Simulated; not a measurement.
# Band-structure calculation of GaP

- system: GaP (I-4m2, 2 atoms in the cell)
- method: DFT, r2SCAN, plane waves, PAW, no spin polarisation

The structure was built on a prototype by a generator. The geometry comes from this level: r2SCAN (a point of a series of strains). It belongs to a series of runs on one base structure; here: epitaxial_xy strain -5.2%. Figures and captions count atoms from 1; the log counts them from 0 in places.

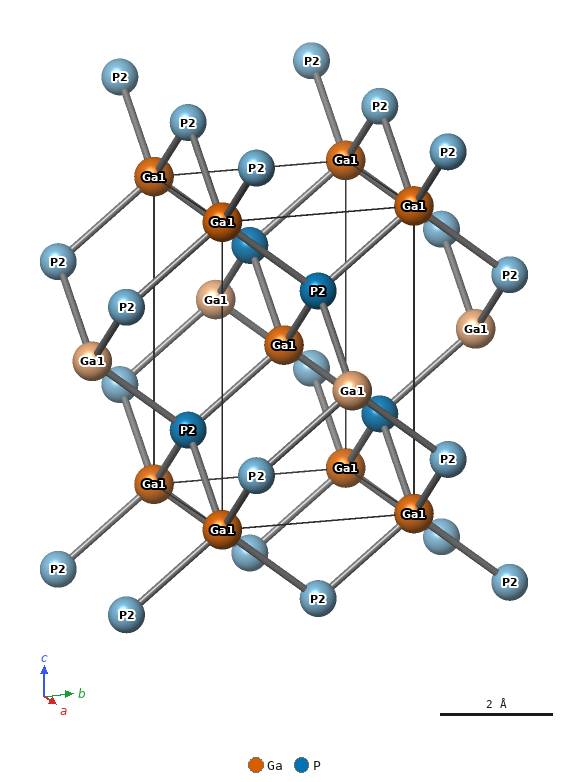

Fig. 1: The input geometry (ball-and-stick view of the cell 2 times as large as that of the calculation, set on its symmetry axes, seen slightly off an axis; neighbours outside the cell are drawn fainter; atoms are numbered from 1 in the order of the input).

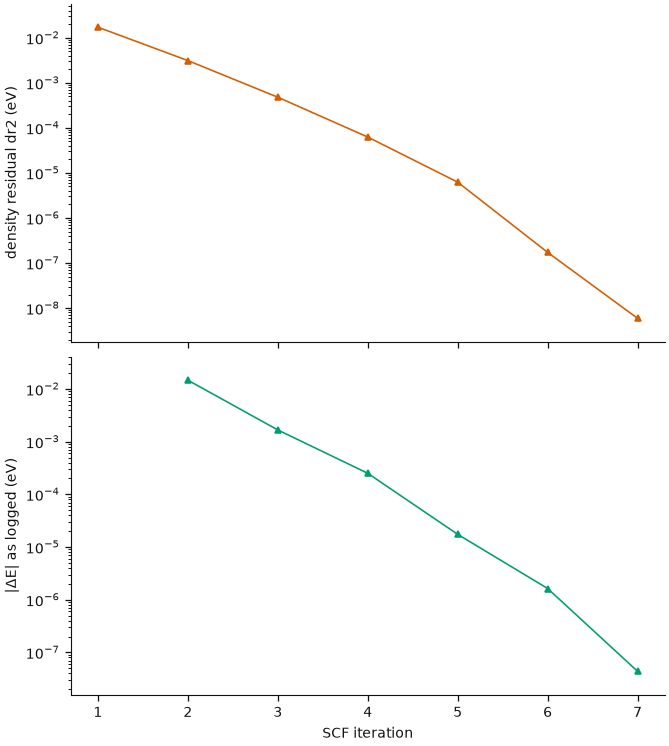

Fig. 2: Convergence of the self-consistent field: density residual dr2 and size of the energy change against the SCF iteration. The residual falls at every step.

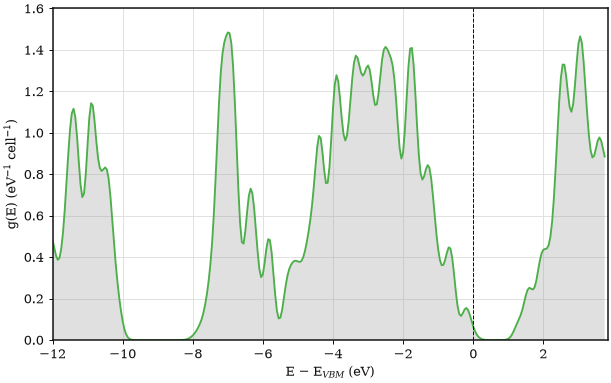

Fig. 3: Density of states (the curve is built from the levels of the k mesh with Gaussians 0.3 eV wide, which also blur the band edges), with energies from the valence-band top. There is a gap of 1.28 eV on the k-point mesh. Small ripples come from the finite k-point mesh.

The input and output of the run follow.

Input file:
```yaml
crystal:
  lattice:
    - [0.0, 2.5836785323, 2.8436917576]
    - [2.5836785323, 0.0, 2.8436917576]
    - [2.5836785323, 2.5836785323, 0.0]
  atoms:
    - { symbol: Ga, position: [0.0, 0.0, 0.0] }
    - { symbol: P, position: [0.25, 0.25, 0.25] }
kpoints:
  mp_grid: { grid: [8, 8, 8] }
  band_path:
    path:
      - [0.0, 0.0, 0.0]
      - [-0.5, -0.5, 0.0]
      - [-0.375, -0.375, 0.25]
      - [-0.375, 0.0, 0.375]
      - [0.0, 0.0, 0.5]
      - [-0.5, -0.25, 0.25]
      - [-0.45, -0.45, 0.0]
    npoints: 1
hamiltonian:
  xc: r2scan
scf:
  occupations: { method: fixed }
  n_extra_bands: 4
output:
  forces: true
  stress: true
  eigenvalues: true
```

Log:
```
scf.n_extra_bands = 4 over 9 filled bands (N_el = 18.0): the run solves 13 bands
Engine: dft, aarch64-unknown-linux-gnu
Pseudopotentials: kind: paw
Pseudopotential: Ga, paw, valence charge 13, recommended cutoff 500 eV (meta_gga), Ga.paw
Pseudopotential: P, paw, valence charge 5, recommended cutoff 500 eV (meta_gga), P.paw
Functional definition: r2SCAN
  parameter k0 = 0.174
  parameter k1 = 0.065
  parameter a1 = 4.9479
  exchange = r2scan_x(k0 = k0, k1 = k1, a1 = a1)
  correlation = r2scan_c
Crystal: 2 atoms, lattice volume = 37.966 Å³
Basis set: ecut = 500 eV, 935 PW (Γ), exchange–correlation on 120×120×108 points (64 copies of the dense FFT grid, shifted against one another)
Bands: 13, of which v1, the nominal top of the filled ones, is band 9 counted from 1 (8 counted from 0)
Symmetry: 8 space group operations
Space group: I-4m2 (ITA 119), of the structure as read, at distance tolerance 3.4e-5 Å
k-points: 59 of 512 (time reversal used)
Non-local potential: Ga, projectors of the file, l = 0: 2, l = 1: 2, l = 2: 3, l = 3: 1
Non-local potential: P, projectors of the file, l = 0: 2, l = 1: 2, l = 2: 2
PAW form: soft (Blöchl's): semilocal exchange-correlation on the pseudo side does not see the compensation charge
PAW frozen core: Ga, regenerated for the run's functional (the file was generated under x = pbe(κ = 0.804, μ = 0.2195149727645171), c = pbe(β = 0.06672455060314922))
PAW frozen core: P, regenerated for the run's functional (the file was generated under x = pbe(κ = 0.804, μ = 0.2195149727645171), c = pbe(β = 0.06672455060314922))
PAW one-centre angular grid: Ga, 590 points (default); XC on 160 Gauss nodes
PAW one-centre angular grid: P, 302 points (default); XC on 160 Gauss nodes
Initial density: superposition of atomic densities (neutral atoms: chi_scale 0, normalization atom), corrected by the library's trained network
Initial wavefunctions: pseudopotential atomic-orbital guess
Functional: x = r2scan, c = r2scan; τ floored in thin density (d = 2e-4 eV/Å³)
SCF iter   1: F=—  HF=-4550.353173 eV  |F-HF|=—  |Δ(HF+E_count)|=         —  Δρ=8.86e-3  dr2=1.72e-2  dr2_τ=9.52e-3  ethr=1.77e-3  ⟨swp⟩=5.1  Hψ=4117  notcnv=0  defer=114
preconditioner: auto → none  [insulator: Δε(μ)=1.211 eV  Ē_g=16.682 eV  n_scr=10 (ndim 8)  ℏωp=25.6 eV  f_vac=0.004  ε∞_Penn≈3.3]
SCF iter   2: F=—  HF=-4550.367864 eV  |F-HF|=—  |Δ(HF+E_count)|=   1.47e-2  Δρ=2.53e-3  dr2=3.12e-3  dr2_τ=9.80e-5  ethr=9.53e-5  ⟨swp⟩=3.0  Hψ=1982  notcnv=0  defer=116
SCF iter   3: F=—  HF=-4550.366196 eV  |F-HF|=—  |Δ(HF+E_count)|=   1.67e-3  Δρ=1.72e-3  dr2=4.79e-4  dr2_τ=7.61e-6  ethr=1.74e-5  ⟨swp⟩=2.5  Hψ=1450  notcnv=0  defer=117
SCF iter   4: F=—  HF=-4550.366447 eV  |F-HF|=—  |Δ(HF+E_count)|=   2.51e-4  Δρ=3.30e-4  dr2=6.26e-5  dr2_τ=6.02e-7  ethr=2.66e-6  ⟨swp⟩=2.7  Hψ=1415  notcnv=0  defer=117
SCF iter   5: F=—  HF=-4550.366430 eV  |F-HF|=—  |Δ(HF+E_count)|=   1.74e-5  Δρ=1.29e-4  dr2=6.24e-6  dr2_τ=5.10e-8  ethr=3.48e-7  ⟨swp⟩=2.5  Hψ=1094  notcnv=0  defer=100
SCF iter   6: F=—  HF=-4550.366428 eV  |F-HF|=—  |Δ(HF+E_count)|=   1.63e-6  Δρ=1.76e-5  dr2=1.72e-7  dr2_τ=4.86e-9  ethr=3.47e-8  ⟨swp⟩=2.0  Hψ=1289  notcnv=0  defer=103
SCF iter   7: F=-4550.366428 eV  HF=-4550.366428 eV  |F-HF|=5.37e-9  |Δ(HF+E_count)|=   4.36e-8  Δρ=3.81e-6  dr2=5.91e-9  dr2_τ=3.95e-11  ethr=5.56e-10  ⟨swp⟩=8.6  Hψ=4518  notcnv=0
SCF 1 converged in 7 iterations: F = -4550.366428 eV  dr2 = 5.91e-9
  greatest PAW one-centre occupation: 0.993 electrons in one spin orbital (limit 2), on the Ga atom at site 0 (counted from 0), in its partial waves of l = 2
NSCF: frozen V_eff on 7 k-points
SCF converged after 7 iterations
Free energy (F): -4550.366428 eV
Harris-Foulkes:  -4550.366428 eV  (|F-HF|=5.37e-9)
Internal energy: -4550.366428 eV  (E = F + TS)
E sigma→0 (E₀):  -4550.366428 eV
Fermi energy:    7.977538 eV
--- Per-component energies (eV) ---
  E_band       = -55.338912
  E_kinetic    = 187.579599
  E_local      = -2156.957712  (includes V_loc(G=0)·N_el)
  E_nonlocal   = 460.433923
  E_hartree    = 1002.927477
  E_xc         = -122.050039
  E_vxc        = -126.311479  (∫ρ·V_xc dr)
  E_paw        = -2579.316679  (= ΣΔE_a)
  E_vpaw       = -432.004961  (= ΣTr[D̂ρ^β])
  E_aug_tail   = -0.000043  (compensation charges beyond the density's cutoff)
  E_vtau       = 6.070055  (kinetic-family band-sum trace: ∫τ·v_τ [+ j·A + Jᵃ·Aᵃ] dr)
  E_ewald      = -1342.239042
  E_core_change = -0.743912  (= ΣΔE_core)
  E_smearing   = -0.000000  (= −TS)
  E_closure    = 0.000000  (closes the sum)
  Σ components = -4550.366428   (vs F -4550.366428, Δ=0.00e0)
--- Forces (eV/Å), atoms counted from 1 ---
  atom   1  Ga     0.00000000     0.00000000     0.00000000
  atom   2  P     -0.00000000     0.00000000     0.00000000
  max |Σ_I F_I| component: 6.94e-17 eV/Å
--- Stress (GPa, compression-positive) ---
        9.441213       0.000000      -0.000000
        0.000000       9.441213       0.000000
        0.000000       0.000000      -0.000213
  P = ⅓ Tr σ = 6.2941 GPa (62.941 kbar)
--- Band table (eV; the first three rows and the last of 59) ---
  k-point 0: bands = ["-7.3925", "-7.3600", "-7.3600", "-7.2444", "-7.2393", "-5.7757", "7.2787", "7.9775", "7.9775", "10.5923", "11.8856", "11.8856", "12.1093"]
  k-point 1: bands = ["-7.4003", "-7.3689", "-7.3542", "-7.2458", "-7.2369", "-5.5421", "6.0426", "7.2590", "7.7623", "10.9170", "12.2618", "12.2976", "12.9417"]
  k-point 2: bands = ["-7.4399", "-7.3616", "-7.3417", "-7.2476", "-7.2300", "-4.8853", "3.6233", "6.6390", "7.3659", "10.3603", "12.7850", "13.0140", "14.9860"]
  k-point 58: bands = ["-7.5294", "-7.2837", "-7.2837", "-7.2678", "-7.2250", "-2.7140", "0.0121", "5.2314", "5.2314", "10.0774", "10.4497", "19.5889", "19.5889"]
```

File bands.tsv:
```
# k_distance	band_0	band_1	band_2	band_3	band_4	band_5	band_6	band_7	band_8	band_9	band_10	band_11	band_12
# fermi_ev = 7.977538
# lock_threshold_ev = 1e-6
# [0, 0, 0] at k_distance = 0.000000
# [-0.5, -0.5, 0] at k_distance = 1.104759
# [-0.375, -0.375, 0.25] at k_distance = 1.534657
# [-0.375, 0, 0.375] at k_distance = 2.268356
# [0, 0, 0.5] at k_distance = 3.002055
# [-0.5, -0.25, 0.25] at k_distance = 3.823486
# [-0.45, -0.45, 0] at k_distance = 4.441411
# levels_relative_to = fermi_ev
# free_energy_ev = -4550.366428
# largest_residual_norms_ev = 1.529e-3 1.030e-3 1.591e-3 1.232e-3 9.828e-4 1.098e-3 1.343e-3 2.033e-3 3.099e-3 1.185e-3 1.460e-3 2.170e-3 2.563e-3
0.000000	-15.370061	-15.337500	-15.337500	-15.221970	-15.216817	-13.753219	-0.698870	0.000000	0.000000	2.614776	3.908046	3.908046	4.131727
1.104759	-15.506943	-15.261195	-15.261195	-15.245291	-15.202537	-10.691528	-7.965397	-2.746090	-2.746090	2.099854	2.472141	11.611370	11.611370
1.534657	-15.489330	-15.291807	-15.271074	-15.224332	-15.215501	-10.554546	-7.583191	-4.636057	-2.249508	2.819926	5.874096	8.546511	8.921977
2.268356	-15.489831	-15.290578	-15.275687	-15.254481	-15.191071	-10.290969	-7.098543	-4.624788	-3.016585	1.902152	4.679909	8.066914	8.646690
3.002055	-15.468516	-15.326635	-15.306077	-15.222783	-15.192569	-11.359706	-7.458317	-1.960672	-1.013163	1.747028	4.713606	5.211228	8.839729
3.823486	-15.485792	-15.294664	-15.274150	-15.237682	-15.204253	-10.300294	-7.365170	-4.187987	-4.061343	5.068179	5.517218	6.976549	7.213931
4.441411	-15.504662	-15.263127	-15.263127	-15.244260	-15.203002	-10.877812	-7.719088	-2.703728	-2.703728	2.104173	2.564691	11.082859	11.082859
```

Summary:

| quantity | value |
| --- | --- |
| outcome | converged |
| space group (tolerance 0.01 Å) | I-4m2 (119) |
| electrons treated | 18 |
| free energy | −4550.3664 eV |
| Fermi energy | 7.978 eV |
| gap on the k-point mesh | 1.28 eV |
| pressure | 6.29 GPa |
| largest force (length of the vector) | under 0.001 eV/Å |
| hardware | 4 threads of an Arm (aarch64) CPU, shared host |
| wall time | 2.2 s (CPU time 8.3 s) |
| peak memory | 0.45 GiB |
